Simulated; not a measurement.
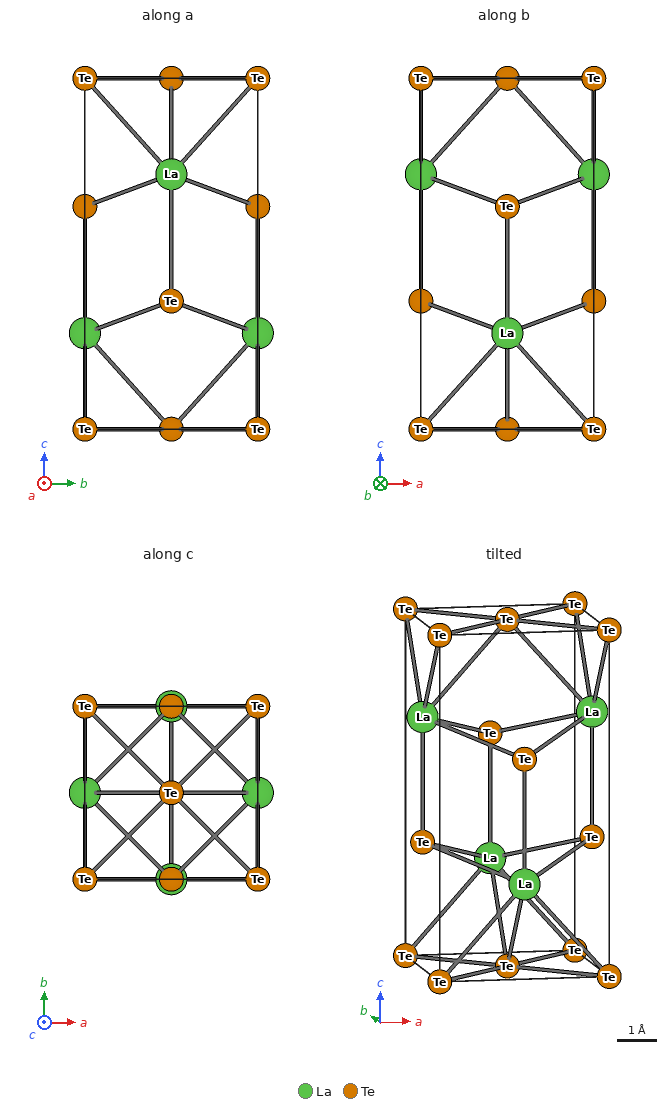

The figure gives a ball-and-stick picture of the atoms, viewed along the a axis, along the b axis, along the c axis and slightly off an axis. The conventional unit cell is outlined; an atom on or near a face, edge or corner is repeated at each equivalent position.

Lattice parameters: a = 4.493 Å, b = 4.493 Å, c = 9.115 Å, α = 90.00°, β = 90.00°, γ = 90.00°.

Question: Record the structure as a table of Wyckoff sites, with free fractional coordinates to two decimals.

Answer: Space group P4/nmm:1 (No. 129).
| atom | site | x | y | z |
| --- | --- | --- | --- | --- |
| La | 2c | 0.50 | 0.00 | 0.27 |
| Te | 2c | 0.50 | 0.00 | 0.63 |
| Te | 2a | 0.00 | 0.00 | 0.00 |

The structure was taken from a structure type filled with these elements by a generator (whether the compound takes this form wasn't checked). Atoms and cell were optimised with the program, DFT PBEsol, scalar-relativistic, plane waves, PAW.

Time and hardware: the PBEsol cell relaxation behind this (6 atoms in its input) needed 13 s of wall time on 4 threads of AMD EPYC 9R45 (Zen 5), with a peak memory of 0.81 GiB. The host was shared, so the time is rough. The program was a development build.
